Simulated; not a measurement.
## Band-structure calculation, with input and output: TaN

The run: band-structure calculation of TaN (P4/mmm, 2 atoms in the cell). Method and program: DFT PBE, scalar-relativistic, plane waves, PAW, no spin polarisation.

The structure was made by a generator, so it may or may not be a known phase. Figures and captions count atoms from 1; the log counts them from 0 in places.

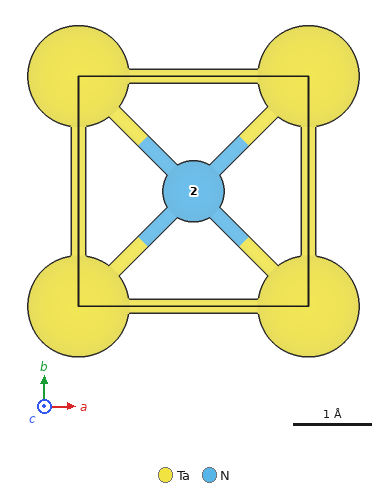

Figure 1. The structure (ball-and-stick view of the cell of the calculation, along the c axis; atoms are numbered from 1 in the order of the input). An atom can appear more than once, as a periodic image. Near neighbours in the periodic cell (some may lie outside the picture): Ta has 4 N at 2.09 Å and 6 Ta at 2.96 to 3.09 Å; N has 4 Ta at 2.09 Å.

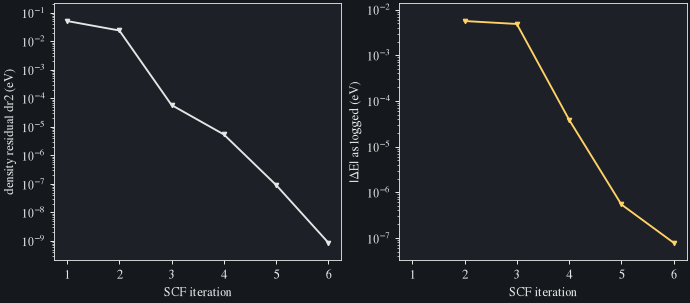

Figure 2. Convergence of the self-consistent field: density residual dr2 and size of the energy change against the SCF iteration. The residual falls at every step.

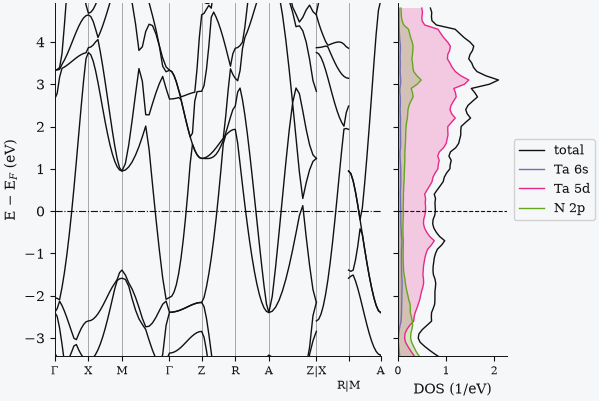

Figure 3. Band structure along Γ–X–M–Γ–Z–R–A–Z|X–R|M–A and density of states (projected on Löwdin-orthogonalised atomic shells), with energies from the Fermi level. Bands cross the Fermi level: a metal at this level of theory.

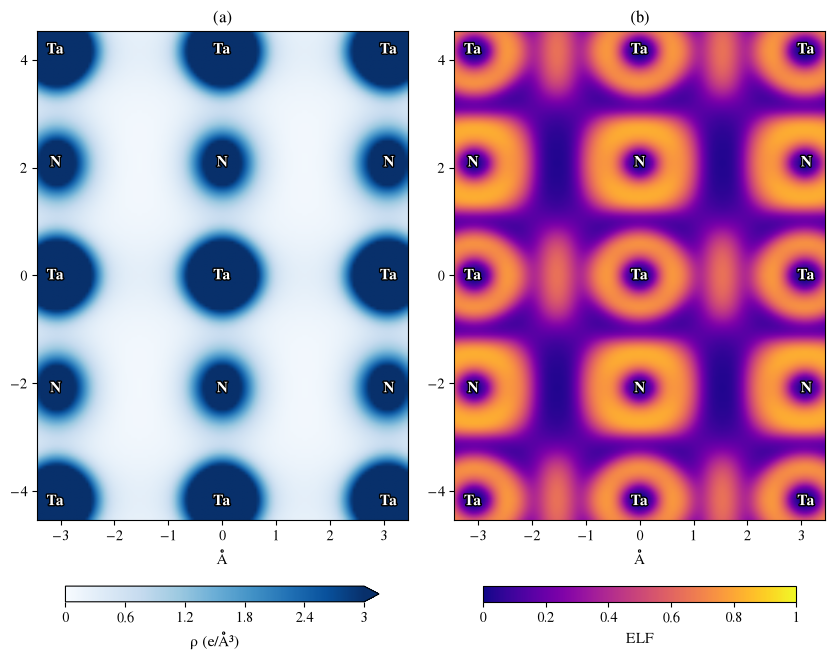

Figure 4. (a) valence pseudo-density; (b) electron localisation function on the (110) plane of the conventional cell. The section cuts through Ta and N sites. Ta–N (2.09 Å): ρ at the midpoint is about 0.72 e/Å³; the ELF peaks at about 0.80 in the valence shell of N, 0.6 Å from its nucleus, and drops to about 0.20 between the two atoms; a polar contact without a shared pair, in a metal. Ta–Ta (3.09 Å): the density is about 0.28 e/Å³ at the midpoint; the ELF peaks at about 0.65 between the atoms. Away from the nuclei the density in this plane falls to 0.07 e/Å³ at its lowest. The strong features right at Ta lie inside the PAW spheres (semicore, d or f shells) and say nothing about bonding. The fields are those of the smooth PAW valence density.

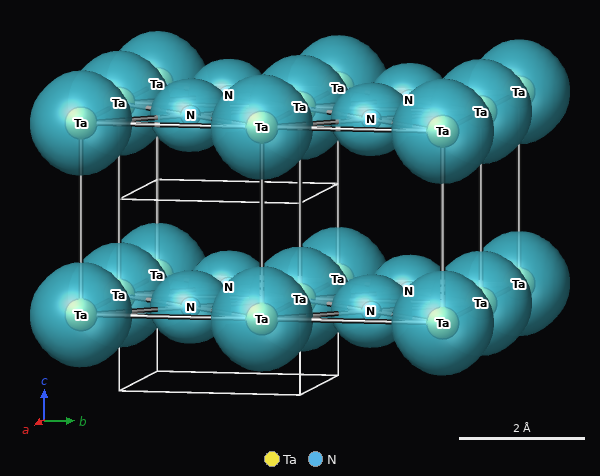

Figure 5. Isosurface of the valence charge density (pseudo) at 1.5 e/Å³ (cyan), seen slightly off an axis. Sticks mark near contacts. The outline is the cell set on symmetry axes. At this value the density breaks into separate islands; it holds about 50 % of the electrons treated as valence (semicore included). It is pinched off along the Ta–N (2.09 Å), Ta–Ta (2.96 Å) and Ta–Ta (3.09 Å) contacts. On the grid the lowest density along these lines, outside the cores, is 0.71 e/Å³ (Ta–N, 2.09 Å), 0.28 e/Å³ (Ta–Ta, 2.96 Å) and 0.28 e/Å³ (Ta–Ta, 3.09 Å).

These pictures come from the run below.

Input:
```yaml
crystal:
  lattice:
    - [2.9624363924, 0.0, 0.0]
    - [0.0, 2.9624363924, 0.0]
    - [0.0, 0.0, 3.091867224]
  atoms:
    - { symbol: Ta, position: [0.0, 0.0, 0.5] }
    - { symbol: "N", position: [0.5, 0.5, 0.5] }
basis:
  ecutwfc: 420
kpoints:
  mp_grid: { grid: [18, 18, 18] }
  band_path:
    path:
      - [[0.0, 0.0, 0.0], [0.0, 0.5, 0.0], [0.5, 0.5, 0.0], [0.0, 0.0, 0.0], [0.0, 0.0, 0.5], [0.0, 0.5, 0.5], [0.5, 0.5, 0.5], [0.0, 0.0, 0.5]]
      - [[0.0, 0.5, 0.0], [0.0, 0.5, 0.5]]
      - [[0.5, 0.5, 0.0], [0.5, 0.5, 0.5]]
    npoints: 14
hamiltonian:
  xc: pbe
scf:
  occupations: { method: gaussian, width: 0.1 }
  n_extra_bands: 6
output:
  forces: true
  stress: true
  eigenvalues: true
  populations: true
  dos: { projected: true, de: 0.02, nscf_kmesh: { grid: [22, 22, 22] } }
  bader: true
  write_density: true
  write_potential: true
  elf: true
  volumetric_format: npy
```

Run as:
```bash
dft run input.yaml --threads 1 --pin off --max-ram 2560MiB --backend cpu --events-out ev --progress --plain --runs-dir out
```

What the program printed:
```
scf.n_extra_bands = 6 over 9 filled bands (N_el = 18.0): the run solves 15 bands
Engine: dft, aarch64-unknown-linux-gnu
Pseudopotentials: kind: paw
Pseudopotential: Ta, paw, valence charge 13, recommended cutoff 420 eV (normal), Ta.paw
Pseudopotential: N, paw, valence charge 5, recommended cutoff 420 eV (normal), N.paw
Functional definition: PBE
  parameter kappa = 0.804
  parameter beta = 0.06672455060314922
  exchange = pbe_x(kappa = kappa, mu = beta*pi^2/3)
  correlation = pbe_c(beta = beta)
Crystal: 2 atoms, lattice volume = 27.134 Å³
Basis set: ecut = 420 eV, 511 PW (Γ), exchange–correlation on 40×40×48 points (8 copies of the dense FFT grid, shifted against one another)
Bands: 15, of which v1, the nominal top of the filled ones, is band 9 counted from 1 (8 counted from 0)
Symmetry: 16 space group operations
Space group: P4/mmm (ITA 123), of the structure as read, at distance tolerance 3.0e-5 Å
k-points: 550 of 5832
Non-local potential: Ta, projectors of the file, l = 0: 3, l = 1: 2, l = 2: 2, l = 3: 1
Non-local potential: N, projectors of the file, l = 0: 2, l = 1: 2, l = 2: 1
PAW form: soft (Blöchl's): semilocal exchange-correlation on the pseudo side does not see the compensation charge
PAW one-centre angular grid: Ta, 590 points (default); XC on 64 Gauss nodes
PAW one-centre angular grid: N, 110 points (default); XC on 64 Gauss nodes
Initial density: superposition of atomic densities (neutral atoms: chi_scale 0, normalization atom), corrected by the library's trained network
Initial wavefunctions: pseudopotential atomic-orbital guess
Functional: x = pbe(κ = 0.804, μ = 0.2195149727645171), c = pbe(β = 0.06672455060314922)
SCF iter   1: F=—  HF=-10317.572722 eV  |F-HF|=—  |Δ(HF+E_count)|=         —  Δρ=1.34e-2  dr2=5.18e-2  ethr=1.77e-3  ⟨swp⟩=5.3  Hψ=45002  notcnv=0  defer=77
preconditioner: auto → none  [metal: Δε(μ)=0.005 eV  Ē_g=11.994 eV  σ=0.100 eV  W_gap=0.03  n_scr=6 (ndim 8)  ℏωp=22.5 eV  f_vac=0.000  D(μ)=0.77/eV (n_scr^D=6)  sad-step TF]
SCF iter   2: F=—  HF=-10317.567091 eV  |F-HF|=—  |Δ(HF+E_count)|=   5.63e-3  Δρ=8.75e-3  dr2=2.41e-2  ethr=2.88e-4  ⟨swp⟩=1.0  Hψ=12650  notcnv=0  defer=80
SCF iter   3: F=—  HF=-10317.562244 eV  |F-HF|=—  |Δ(HF+E_count)|=   4.85e-3  Δρ=6.36e-4  dr2=5.84e-5  ethr=1.34e-4  ⟨swp⟩=2.1  Hψ=9028  notcnv=0  defer=80
SCF iter   4: F=—  HF=-10317.562206 eV  |F-HF|=—  |Δ(HF+E_count)|=   3.88e-5  Δρ=1.63e-4  dr2=5.43e-6  ethr=3.24e-7  ⟨swp⟩=2.3  Hψ=11195  notcnv=0  defer=80
iter 5 did not close the SCF: its close was put off for the readings that it lacked (scf_convergence_deferred on its scf_iter line)
SCF iter   5: F=-10317.562206 eV  HF=-10317.562206 eV  |F-HF|=5.93e-8  |Δ(HF+E_count)|=   5.42e-7  Δρ=2.64e-5  dr2=9.16e-8  ethr=3.02e-8  ⟨swp⟩=2.3  Hψ=10006  notcnv=0  defer=81
SCF iter   6: F=-10317.562206 eV  HF=-10317.562206 eV  |F-HF|=5.18e-10  |Δ(HF+E_count)|=   7.86e-8  Δρ=2.59e-6  dr2=8.65e-10  ethr=5.09e-10  ⟨swp⟩=10.2  Hψ=54261  notcnv=0
SCF 1 converged in 6 iterations: F = -10317.562206 eV  dr2 = 8.65e-10
  greatest PAW one-centre occupation: 0.999 electrons in one spin orbital (limit 2), on the Ta atom at site 0 (counted from 0), in its partial waves of l = 0
NSCF: frozen V_eff on 129 k-points
NSCF: frozen V_eff on 936 k-points
SCF converged after 6 iterations
Free energy (F): -10317.562206 eV
Harris-Foulkes:  -10317.562206 eV  (|F-HF|=5.18e-10)
Internal energy: -10317.558415 eV  (E = F + TS)
E sigma→0 (E₀):  -10317.560310 eV
Entropy (-TS):   -0.003792 eV (-1.896 meV/atom)
Fermi energy:    15.201492 eV
--- Per-component energies (eV) ---
  E_band       = -136.856513
  E_kinetic    = 495.111581
  E_local      = -888.610293  (includes V_loc(G=0)·N_el)
  E_nonlocal   = 60.226256
  E_hartree    = 304.034908
  E_xc         = -277.925623
  E_vxc        = -279.602233  (∫ρ·V_xc dr)
  E_paw        = -8523.849700  (= ΣΔE_a)
  E_vpaw       = -132.051488  (= ΣTr[D̂ρ^β])
  E_aug_tail   = 0.000270  (compensation charges beyond the density's cutoff)
  E_ewald      = -1486.545812
  E_smearing   = -0.003792  (= −TS)
  E_closure    = -0.000000  (closes the sum)
  Σ components = -10317.562206   (vs F -10317.562206, Δ=0.00e0)
--- Forces (eV/Å), atoms counted from 1 ---
  atom   1  Ta    -0.00000000    -0.00000000     0.00000000
  atom   2  N      0.00000000     0.00000000     0.00000000
  max |Σ_I F_I| component: 2.76e-30 eV/Å
--- Stress (GPa, compression-positive) ---
        0.002410       0.000000       0.000000
        0.000000       0.002410       0.000000
        0.000000       0.000000       0.005555
  P = ⅓ Tr σ = 0.0035 GPa (0.035 kbar)
--- Band table (eV; the first three rows and the last of 550) ---
  k-point 0: bands = ["-53.3128", "-19.6587", "-19.6587", "-19.5633", "-1.4737", "11.2658", "11.8467", "12.8105", "12.8105", "13.1609", "17.8519", "18.5331", "18.5331", "20.6384", "28.8724"]
  k-point 1: bands = ["-53.3122", "-19.6578", "-19.6578", "-19.5751", "-1.4586", "11.2388", "11.8609", "12.8164", "12.8164", "13.2372", "17.8573", "18.4537", "18.4537", "20.6551", "28.8755"]
  k-point 2: bands = ["-53.3107", "-19.6551", "-19.6551", "-19.6088", "-1.4148", "11.1421", "11.9022", "12.8338", "12.8338", "13.4905", "17.8728", "18.2337", "18.2337", "20.7018", "28.8165"]
  k-point 549: bands = ["-53.2244", "-20.1860", "-20.1860", "-19.7984", "-0.3609", "11.7744", "11.7744", "11.7985", "12.8035", "12.8035", "20.1843", "20.8759", "22.3200", "22.5971", "26.8724"]
--- Löwdin populations: 2 sites ---
  site symbol       q [e]
     0     Ta     12.2407
     1      N      5.6899
  spilling = 0.003857 (of n_electrons = 18.000000)
--- Bader charges: 2 sites ---
  site symbol  charge [e]  shift [e]
     0     Ta      1.6295     0.0016
     1      N     -1.6295     0.0016
  estimated error of the sums over rays = 4.8e-4 e
```

File bader_charges.tsv:
```
# site	symbol	x_ang	y_ang	z_ang	partial_charge_e	electrons	volume_ang3	relative_density_drop	shared_charge_e	partial_wave_shift_e
# quadrature_error_electrons = 4.8e-4
0	Ta	0.0000	0.0000	1.5459	1.62951	71.37049	14.90	-	1.62951	0.00163
1	N	1.4812	1.4812	1.5459	-1.62951	8.62951	12.24	-	-1.62951	0.00163
```

Summary:

| quantity | value |
| --- | --- |
| outcome | converged |
| space group (tolerance 0.01 Å) | P4/mmm (123) |
| electrons treated | 18 |
| free energy | −10317.5622 eV |
| Fermi energy | 15.201 eV |
| gap on the k-point mesh | none (metallic) |
| pressure | 0.00 GPa |
| largest force (length of the vector) | under 0.001 eV/Å |
| hardware | 1 thread of Arm Neoverse V1, 24 GiB of memory available, shared host |
| wall time | 49 s |
| peak memory | 0.5 GiB |

Spin–orbit coupling is left out, which matters for Ta.
